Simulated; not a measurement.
System: Sc, space group I4_1/amd (No. 141).

Starting cell:
```
Sc
1.0
    -2.85710    2.85699    1.56748
     2.85699   -2.85710    1.56748
     2.85711    2.85711   -1.56768
Sc
2
Direct
  0.00000 0.00000 0.00000
  0.75000 0.25000 0.50000
```

Method: plane-wave DFT, scalar-relativistic PAW made under PBE with cores redone for the functional, no dispersion; the given relaxed cell is scaled uniformly, energy at zero smearing counts from the unscaled cell, pressure at the given Fermi-Dirac smearing is positive in compression. Level: revPBE, no spin polarisation.

- wave cutoff: 420 eV
- smearing width: 0.1 eV
- k mesh: 13×13×9

V(given) is 25.59 Å³/atom.

Describe the result: the energy change per atom and pressure against V/V(given). The V/V(given) takes the values 0.88, 0.92, 0.96, 1.00, 1.04, 1.08, 1.12.

A third-order Birch–Murnaghan fit gives V0 = 25.50 Å³/atom, B0 = 43 GPa and B′ = 3.3. The energy change per atom is 55.55 meV at V/V(given) 0.88 and 44.43 meV at 1.12; the lowest computed point is at V/V(given) 1.00 (0.00 meV), and no other minimum shows. The pressure falls from 6.68 GPa at V/V(given) 0.88 to −3.98 GPa at 1.12, and changes sign near 1.00.

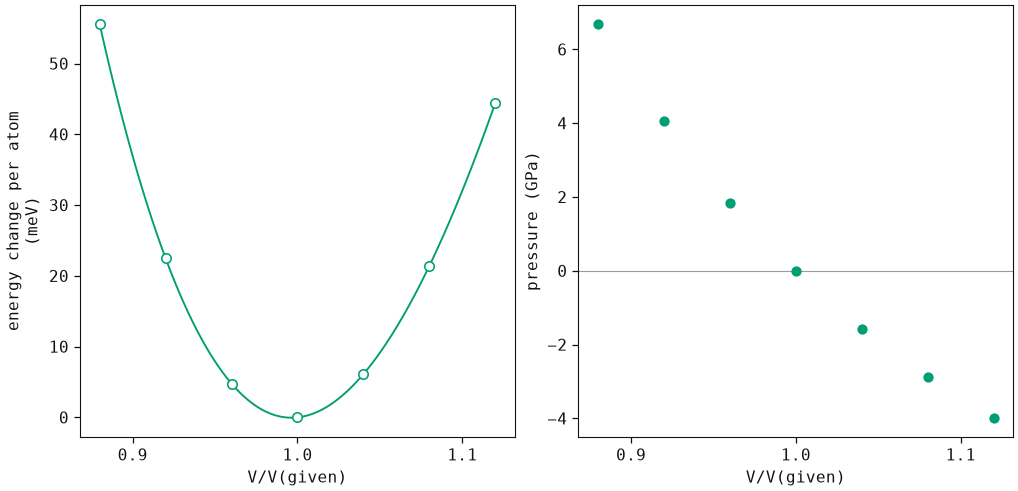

Limits of the calculation: bonds stretch with the cell, so the curve is stiffer than the relaxed crystal.

Run times: 7 timed runs behind this (revPBE equation of state; inputs of 2 atoms) took 3.6 to 5.5 s of wall time each (median 3.8 s), on 2 threads of Intel Xeon 6975P-C (Granite Rapids). The hosts were shared, so the times are rough. The program was a development build.
